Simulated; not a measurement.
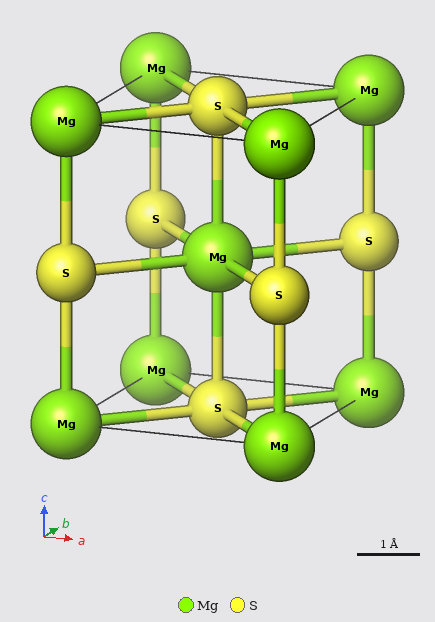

*The structure as given in the input (ball-and-stick view of the cell 2 times as large as that of the calculation, set on its symmetry axes, seen slightly off an axis).*

# Band-structure calculation of MgS

System: MgS (2 atoms in the cell).
Method: DFT, r2SCAN, plane waves, PAW, no spin polarisation.

The structure was built on a prototype by a generator. The geometry comes from this level: r2SCAN (a point of a series of strains). It belongs to a series of runs on one base structure; here: epitaxial_xy strain +3.0%.

Input file:
```yaml
crystal:
  lattice:
    - [0.0, 2.6795634751, 2.5593409339]
    - [2.6795634751, 0.0, 2.5593409339]
    - [2.6795634751, 2.6795634751, 0.0]
  atoms:
    - { symbol: Mg, position: [0.0, 0.0, 0.0] }
    - { symbol: S, position: [0.5, 0.5, 0.5] }
kpoints:
  mp_grid: { grid: [8, 8, 8] }
  band_path:
    path:
      - [0.0, 0.0, 0.0]
      - [0.5, 0.0, 0.5]
      - [0.625, 0.25, 0.625]
      - [0.375, 0.375, 0.75]
      - [0.5, 0.5, 0.5]
      - [0.5, 0.25, 0.75]
      - [0.5, 0.5, 0.0]
    npoints: 1
hamiltonian:
  xc: r2scan
scf:
  occupations: { method: fixed }
  n_extra_bands: 4
output:
  forces: true
  stress: true
  eigenvalues: true
  write_density: true
  write_potential: true
  elf: true
  volumetric_format: npy
```

Run as:
```bash
dft run input.yaml --threads 4 --pin off --max-ram 4608MiB --backend cpu --events-out ev --progress --plain --runs-dir out
```

What the program printed:
```
scf.n_extra_bands = 4 over 8 filled bands (N_el = 16.0): the run solves 12 bands
Engine: dft, aarch64-unknown-linux-gnu
Pseudopotentials: kind: paw
Pseudopotential: Mg, paw, valence charge 10, recommended cutoff 500 eV (meta_gga), Mg.paw
Pseudopotential: S, paw, valence charge 6, recommended cutoff 500 eV (meta_gga), S.paw
Functional definition: r2SCAN
  parameter k0 = 0.174
  parameter k1 = 0.065
  parameter a1 = 4.9479
  exchange = r2scan_x(k0 = k0, k1 = k1, a1 = a1)
  correlation = r2scan_c
Crystal: 2 atoms, lattice volume = 36.752 Å³
Basis set: ecut = 500 eV, 925 PW (Γ), exchange–correlation on 120×120×120 points (64 copies of the dense FFT grid, shifted against one another)
Bands: 12, of which v1, the nominal top of the filled ones, is band 8 counted from 1 (7 counted from 0)
Symmetry: 16 space group operations
Space group: I4/mmm (ITA 139), of the structure as read, at distance tolerance 3.3e-5 Å
k-points: 59 of 512
Non-local potential: Mg, projectors of the file, l = 0: 3, l = 1: 2, l = 2: 1
Non-local potential: S, projectors of the file, l = 0: 2, l = 1: 2, l = 2: 2
PAW form: soft (Blöchl's): semilocal exchange-correlation on the pseudo side does not see the compensation charge
PAW frozen core: Mg, regenerated for the run's functional (the file was generated under x = pbe(κ = 0.804, μ = 0.2195149727645171), c = pbe(β = 0.06672455060314922))
PAW frozen core: S, regenerated for the run's functional (the file was generated under x = pbe(κ = 0.804, μ = 0.2195149727645171), c = pbe(β = 0.06672455060314922))
PAW one-centre angular grid: Mg, 302 points (default); XC on 224 Gauss nodes
PAW one-centre angular grid: S, 302 points (default); XC on 160 Gauss nodes
Initial density: superposition of atomic densities (neutral atoms: chi_scale 0, normalization atom), corrected by the library's trained network
Initial wavefunctions: pseudopotential atomic-orbital guess
Functional: x = r2scan, c = r2scan; τ floored in thin density (d = 2e-4 eV/Å³)
SCF iter   1: F=—  HF=-2835.505663 eV  |F-HF|=—  |Δ(HF+E_count)|=         —  Δρ=6.95e-3  dr2=7.04e-3  dr2_τ=6.38e-3  ethr=1.77e-3  ⟨swp⟩=4.9  Hψ=3933  notcnv=0  defer=106
preconditioner: auto → none  [insulator: Δε(μ)=3.122 eV  Ē_g=12.370 eV  n_scr=12 (ndim 8)  ℏωp=17.3 eV  f_vac=0.000  ε∞_Penn≈3.0]
SCF iter   2: F=—  HF=-2835.546110 eV  |F-HF|=—  |Δ(HF+E_count)|=   4.04e-2  Δρ=2.86e-3  dr2=2.11e-3  dr2_τ=4.88e-5  ethr=4.40e-5  ⟨swp⟩=2.1  Hψ=1779  notcnv=0  defer=115
SCF iter   3: F=—  HF=-2835.546390 eV  |F-HF|=—  |Δ(HF+E_count)|=   2.80e-4  Δρ=7.89e-4  dr2=1.99e-4  dr2_τ=1.70e-5  ethr=1.32e-5  ⟨swp⟩=2.1  Hψ=1058  notcnv=0  defer=116
SCF iter   4: F=—  HF=-2835.546340 eV  |F-HF|=—  |Δ(HF+E_count)|=   4.99e-5  Δρ=1.32e-4  dr2=3.66e-6  dr2_τ=5.97e-7  ethr=1.25e-6  ⟨swp⟩=2.0  Hψ=999  notcnv=0  defer=113
SCF iter   5: F=—  HF=-2835.546342 eV  |F-HF|=—  |Δ(HF+E_count)|=   1.69e-6  Δρ=1.10e-5  dr2=1.25e-8  dr2_τ=4.03e-9  ethr=2.29e-8  ⟨swp⟩=2.5  Hψ=1020  notcnv=0
SCF iter   6: F=-2835.546342 eV  HF=-2835.546342 eV  |F-HF|=6.69e-9  |Δ(HF+E_count)|=   3.59e-8  Δρ=4.49e-6  dr2=8.22e-9  dr2_τ=3.87e-10  ethr=7.80e-11  ⟨swp⟩=7.5  Hψ=4826  notcnv=0
SCF 1 converged in 6 iterations: F = -2835.546342 eV  dr2 = 8.22e-9
  greatest PAW one-centre occupation: 1.000 electrons in one spin orbital (limit 2), on the Mg atom at site 0 (counted from 0), in its partial waves of l = 0
NSCF: frozen V_eff on 7 k-points
SCF converged after 6 iterations
Free energy (F): -2835.546342 eV
Harris-Foulkes:  -2835.546342 eV  (|F-HF|=6.69e-9)
Internal energy: -2835.546342 eV  (E = F + TS)
E sigma→0 (E₀):  -2835.546342 eV
Fermi energy:    5.744379 eV
--- Per-component energies (eV) ---
  E_band       = -356.922425
  E_kinetic    = 183.872441
  E_local      = -1689.634526  (includes V_loc(G=0)·N_el)
  E_nonlocal   = 123.533022
  E_hartree    = 601.769957
  E_xc         = -120.251305
  E_vxc        = -135.635397  (∫ρ·V_xc dr)
  E_paw        = -906.346478  (= ΣΔE_a)
  E_vpaw       = -49.593490  (= ΣTr[D̂ρ^β])
  E_aug_tail   = -0.000001  (compensation charges beyond the density's cutoff)
  E_vtau       = 6.997127  (kinetic-family band-sum trace: ∫τ·v_τ [+ j·A + Jᵃ·Aᵃ] dr)
  E_ewald      = -1028.353477
  E_core_change = -0.135975  (= ΣΔE_core)
  E_smearing   = -0.000000  (= −TS)
  E_closure    = -0.000000  (closes the sum)
  Σ components = -2835.546342   (vs F -2835.546342, Δ=0.00e0)
--- Forces (eV/Å), atoms counted from 1 ---
  atom   1  Mg     0.00000000     0.00000000     0.00000000
  atom   2  S      0.00000000    -0.00000000    -0.00000000
  max |Σ_I F_I| component: 1.14e-29 eV/Å
--- Stress (GPa, compression-positive) ---
       -4.193890       0.000000      -0.000000
        0.000000      -4.193890      -0.000000
       -0.000000      -0.000000      -0.041258
  P = ⅓ Tr σ = -2.8097 GPa (-28.097 kbar)
--- Band table (eV; the first three rows and the last of 59) ---
  k-point 0: bands = ["-71.9702", "-37.0735", "-37.0735", "-37.0555", "-7.2727", "5.5269", "5.7444", "5.7444", "9.9669", "14.0395", "14.0395", "14.5151"]
  k-point 1: bands = ["-71.9701", "-37.0740", "-37.0737", "-37.0558", "-7.1270", "4.6782", "5.5394", "5.6235", "10.7342", "13.8720", "14.2481", "14.6273"]
  k-point 2: bands = ["-71.9701", "-37.0753", "-37.0740", "-37.0566", "-6.7360", "2.9826", "5.3604", "5.3639", "11.2142", "13.7684", "14.2755", "14.5680"]
  k-point 58: bands = ["-71.9698", "-37.0759", "-37.0759", "-37.0604", "-5.5913", "1.6589", "3.9156", "3.9156", "8.9193", "10.6039", "18.7014", "18.9622"]
```

File bands.tsv:
```
# k_distance	band_0	band_1	band_2	band_3	band_4	band_5	band_6	band_7	band_8	band_9	band_10	band_11
# fermi_ev = 5.744379
# lock_threshold_ev = 1e-6
# [0, 0, 0] at k_distance = 0.000000
# [0.5, 0, 0.5] at k_distance = 1.172427
# [0.625, 0.25, 0.625] at k_distance = 1.596790
# [0.375, 0.375, 0.75] at k_distance = 2.320482
# [0.5, 0.5, 0.5] at k_distance = 3.061098
# [0.5, 0.25, 0.75] at k_distance = 3.909824
# [0.5, 0.5, 0] at k_distance = 5.705650
# levels_relative_to = fermi_ev
# free_energy_ev = -2835.546342
# largest_residual_norms_ev = 4.179e-4 4.754e-4 5.534e-4 5.085e-4 1.526e-3 1.153e-3 1.654e-3 1.785e-3 9.992e-4 1.258e-3 1.682e-3 2.046e-3
0.000000	-77.714545	-42.817917	-42.817917	-42.799858	-13.017114	-0.217499	0.000000	0.000000	4.222531	8.295092	8.295092	8.770707
1.172427	-77.714290	-42.822500	-42.819389	-42.802041	-11.493226	-4.125743	-1.829653	-1.433469	3.397775	5.024756	12.469758	13.033391
1.596790	-77.714274	-42.821728	-42.819916	-42.802351	-11.469207	-3.621282	-3.133294	-1.316413	4.534976	7.280946	10.128104	10.494073
2.320482	-77.714237	-42.820997	-42.819771	-42.804000	-11.387498	-3.617767	-3.065947	-1.506620	4.263263	6.992203	10.167725	10.749562
3.061098	-77.714332	-42.821586	-42.818830	-42.801992	-11.783562	-4.719518	-0.704401	-0.591442	5.052254	7.137548	7.668627	10.734937
3.909824	-77.714248	-42.821366	-42.819859	-42.803419	-11.381323	-3.217715	-3.189463	-2.183742	5.551082	8.246310	8.448669	8.452202
5.705650	-77.714225	-42.820233	-42.820233	-42.804794	-11.335714	-4.085469	-1.828778	-1.828778	3.174929	4.859487	12.957052	13.217818
```

File rho_z.tsv:
```
# z_ang	rho[e/angstrom^3]
# format = dft-planar-average/11
# lattice	0.000000000	2.679563475	2.559340934
# lattice	2.679563475	0.000000000	2.559340934
# lattice	2.679563475	2.679563475	0.000000000
# sites	2
# site	12	0.000000000	0.000000000	0.000000000
# site	16	2.679563475	2.679563475	2.559340934
0.000000	1.131859e0
0.126316	1.052842e0
0.252632	8.492740e-1
0.378948	6.017188e-1
0.505263	3.922205e-1
0.631579	2.648928e-1
0.757895	2.173342e-1
0.884211	2.209426e-1
1.010527	2.470696e-1
1.136843	2.787452e-1
1.263158	3.076596e-1
1.389474	3.290225e-1
1.515790	3.409173e-1
1.642106	3.448786e-1
1.768422	3.446839e-1
1.894738	3.440934e-1
2.021053	3.446839e-1
2.147369	3.448786e-1
2.273685	3.409173e-1
2.400001	3.290225e-1
2.526317	3.076596e-1
2.652633	2.787452e-1
2.778948	2.470696e-1
2.905264	2.209426e-1
3.031580	2.173342e-1
3.157896	2.648928e-1
3.284212	3.922205e-1
3.410528	6.017188e-1
3.536843	8.492740e-1
3.663159	1.052842e0
```

File v_z.tsv:
```
# z_ang	v_es[eV]	v_tot[eV]
# format = dft-planar-average/11
# xc	r2scan
# density_cutoff_ev	2000
# datasets	Mg=:simpson_from_first_knot:soft:shift=0	S=:simpson_from_first_knot:soft:shift=0
# lattice	0.000000000	2.679563475	2.559340934
# lattice	2.679563475	0.000000000	2.559340934
# lattice	2.679563475	2.679563475	0.000000000
# sites	2
# site	12	0.000000000	0.000000000	0.000000000
# site	16	2.679563475	2.679563475	2.559340934
0.000000	-6.074753e-1	-8.823389e0
0.126316	-3.432444e-1	-8.665204e0
0.252632	4.031999e-1	-8.153214e0
0.378948	1.497409e0	-7.244803e0
0.505263	2.734321e0	-6.111948e0
0.631579	3.876845e0	-5.068376e0
0.757895	4.698329e0	-4.384153e0
0.884211	5.014265e0	-4.359990e0
1.010527	4.790673e0	-4.998457e0
1.136843	4.188125e0	-5.979653e0
1.263158	3.469704e0	-7.065376e0
1.389474	2.856589e0	-7.997084e0
1.515790	2.440706e0	-8.647302e0
1.642106	2.207717e0	-9.137893e0
1.768422	2.098767e0	-9.427624e0
1.894738	2.067416e0	-9.494622e0
2.021053	2.098767e0	-9.427624e0
2.147369	2.207717e0	-9.137893e0
2.273685	2.440706e0	-8.647302e0
2.400001	2.856589e0	-7.997084e0
2.526317	3.469704e0	-7.065376e0
2.652633	4.188125e0	-5.979653e0
2.778948	4.790673e0	-4.998457e0
2.905264	5.014265e0	-4.359990e0
3.031580	4.698329e0	-4.384153e0
3.157896	3.876845e0	-5.068376e0
3.284212	2.734321e0	-6.111948e0
3.410528	1.497409e0	-7.244803e0
3.536843	4.031999e-1	-8.153214e0
3.663159	-3.432444e-1	-8.665204e0
```

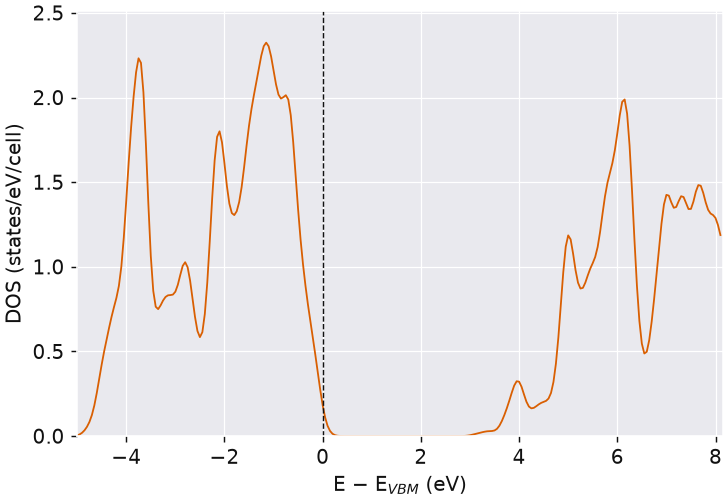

*Density of states (the curve is built from the levels of the k mesh with Gaussians 0.3 eV wide, which also blur the band edges), with energies from the valence-band top.*

There is a gap of 3.17 eV on the k-point mesh. Small ripples come from the finite k-point mesh.

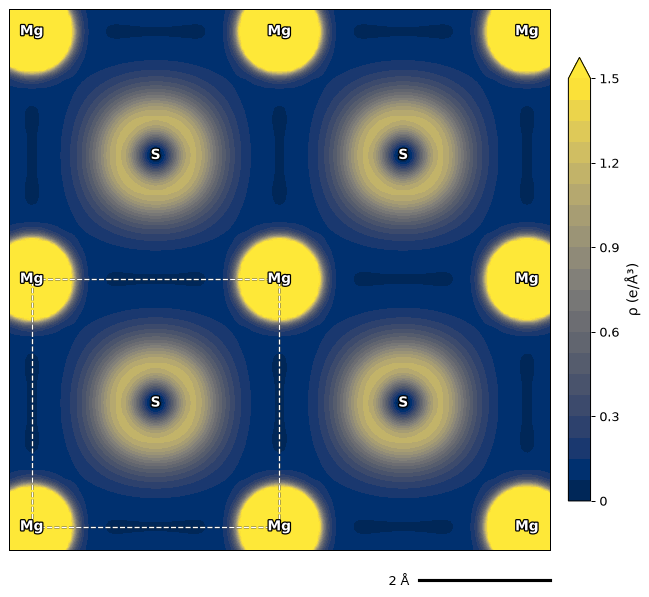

*Valence electron density on the (001) plane of the conventional cell.*

The section cuts through Mg and S sites. Mg–S (2.68 Å): the density is about 0.24 e/Å³ at the midpoint. Away from the nuclei the density in this plane falls to 0.07 e/Å³ at its lowest. In a PAW calculation such maps are meaningful between the atoms, not at the nuclei.

Summary:

- outcome: converged
- space group (tolerance 0.01 Å): I4/mmm (139)
- electrons treated: 16
- free energy: −2835.5463 eV
- Fermi energy: 5.744 eV
- gap on the k-point mesh: 3.17 eV
- pressure: −2.81 GPa
- largest force (length of the vector): under 0.001 eV/Å
- hardware: 4 threads of Arm Neoverse V1, 24 GiB of memory available, shared host
- wall time: 1.7 s (CPU time 5.8 s)
- peak memory: 0.43 GiB
